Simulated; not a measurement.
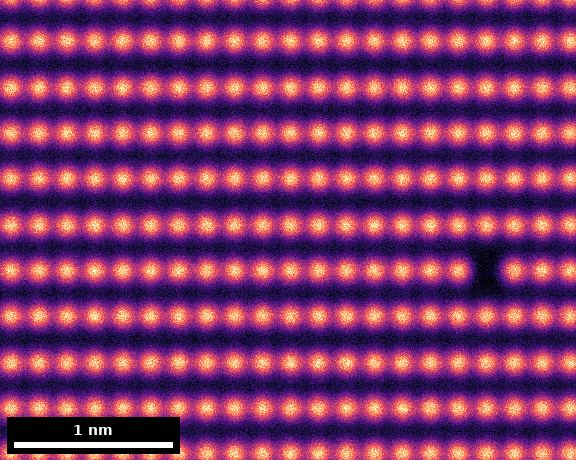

Z-contrast image of Pb (R-3m, No. 166) along [210]. Simulation: incoherent imaging, intensity Z^1.7 per atom, probe width 1.21 Å, thin sample. The probe carries 25 % of its weight in a tail 2.5 times as wide. The display is stretched by a gamma of 0.8; percentages refer to the linear signal. Shot noise was added.

The sample is 1 repeat (6.1 Å) thick. One point defect was put into the perfect crystal, without relaxing the atoms around it. Brightness is counted from the darkest point of the image. Host structure: the end point of a relaxation with DFT r2SCAN, scalar-relativistic, plane waves, PAW; the starting structure was generated, so it need not be a known form of this composition.

> Where is the defect (in Å from the left and the top edge), and what does its contrast suggest?

At about 31 Å from the left and 17 Å from the top. The column has all but vanished there, which points to a vacancy or a much lighter atom. The column holds 1 atom (Pb) through the sample, and one Pb atom is missing, so its peak vanishes.

Time and hardware: the r2SCAN cell relaxation behind this (3 atoms in its input) took 1.9 min (wall time) on 4 threads (processor not recorded). The program was a development build.
